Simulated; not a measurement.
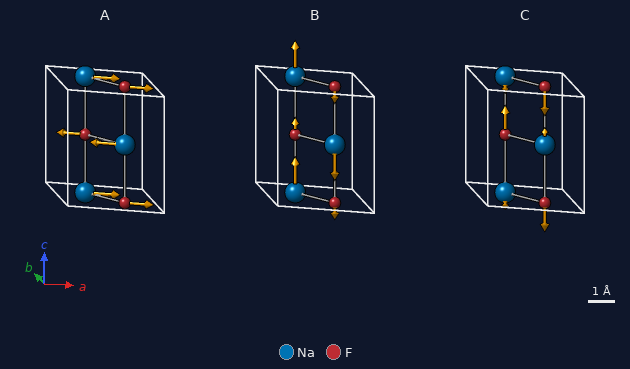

Three optical modes of crystalline NaF (a generated structure) at the zone centre, in no order (one member of each degenerate set). The orange arrows give the relative displacements of the atoms. Style: ball-and-stick. Shown: the cell of the calculation, slightly off an axis.

Theory: DFT PBE, scalar-relativistic, plane waves, PAW. Set-up: plane-wave cutoff 420 eV; k-point mesh 10 × 10 × 6; occupations fixed; no spin polarisation.

Frequencies are those without the non-analytic (LO–TO) term.

Question: Rank the modes by frequency, softest first.

Answer: A (142 cm⁻¹), B (233 cm⁻¹), C (278 cm⁻¹). A, E₂g: All motion is along a; atoms of one kind move against one another, with no net shift of any sublattice; it mainly bends the F–Na bonds; the kinetic energy is shared as Na 60 %, F 40 %. B, B₁g: All motion is along c; atoms of one kind move against one another, with no net shift of any sublattice; it mainly bends the F–Na bonds; the kinetic energy is shared as Na 86 %, F 14 %. C, B₁g: All motion is along c; atoms of one kind move against one another, with no net shift of any sublattice; of the bonds it mainly stretches F–Na, some lengthening while others shorten; the kinetic energy is shared as F 86 %, Na 14 %.

Time and hardware: the PBE phonon run behind this needed 3.2 min of wall time on one thread of Intel Xeon 6975P-C (Granite Rapids), with a peak memory of 0.99 GiB. The command was `dft run input.yaml --threads 1 --pin off --max-ram 2048MiB --backend cpu --events-out ev --progress --plain --runs-dir out`. The host was shared, and the program was a development build.
